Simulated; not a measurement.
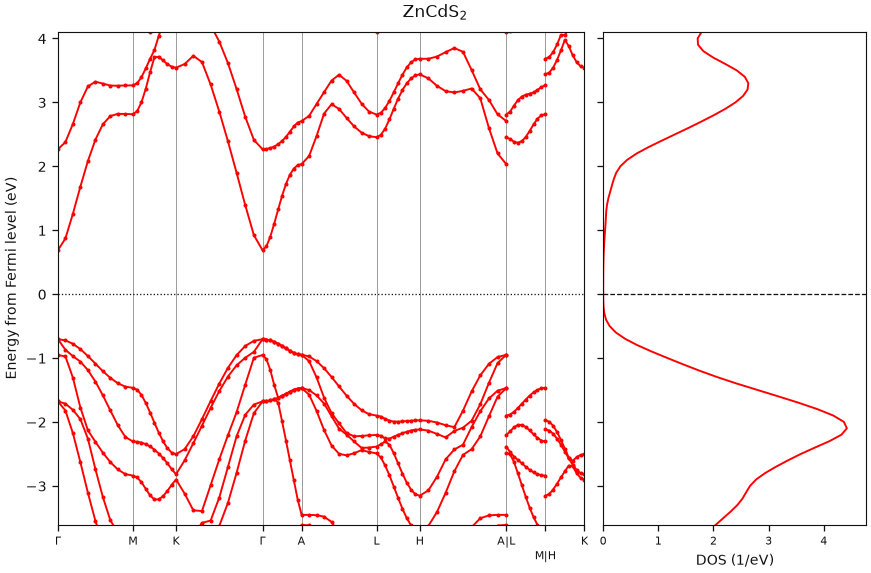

Band structure and density of states. Energies are counted from the Fermi level. The DOS curve is built from the levels of the k mesh with Gaussians 0.55 eV wide, which also blur the band edges; ripples of that width can come from the mesh.

Structure: ZnCdS₂ (ordered alloy on wurtzite lattice), space group P3m1, 4 atoms in the cell, relaxed with r2SCAN; a = 3.965 Å, c = 6.575 Å (hexagonal axes).

PBE, built-in PAW set, no spin polarisation, no spin-orbit coupling, 12×12×4 k mesh, 420 eV cutoff, Fermi-Dirac smearing of 0.02 eV.

Q: What does the band structure say about the gap?

A: A semiconductor. The gap along this path is 1.39 eV and direct: both edges lie at Γ.

Q: How much do the top valence band and the lowest conduction band disperse along the path?

A: The top valence band spans 1.9 eV and the lowest conduction band 3.3 eV.

Q: What are the direct gaps at Γ, A and H?

A: The direct gaps are 1.39 eV at Γ, 2.98 eV at A and 5.41 eV at H.

LDA, GGA and most meta-GGA functionals understate gaps. The cell was built by a generator and needn't be a form met in nature.

Timing: the PBE band structure behind this (4 atoms in its input) needed 6.4 s of wall time on 2 threads of Intel Xeon 6975P-C (Granite Rapids), with a peak memory of 0.52 GiB. The command was `dft run input.yaml --threads 2 --pin off --max-ram 2211MiB --backend cpu --events-out ev --progress --plain --runs-dir out`. The host was shared with other jobs. The program was a development build.
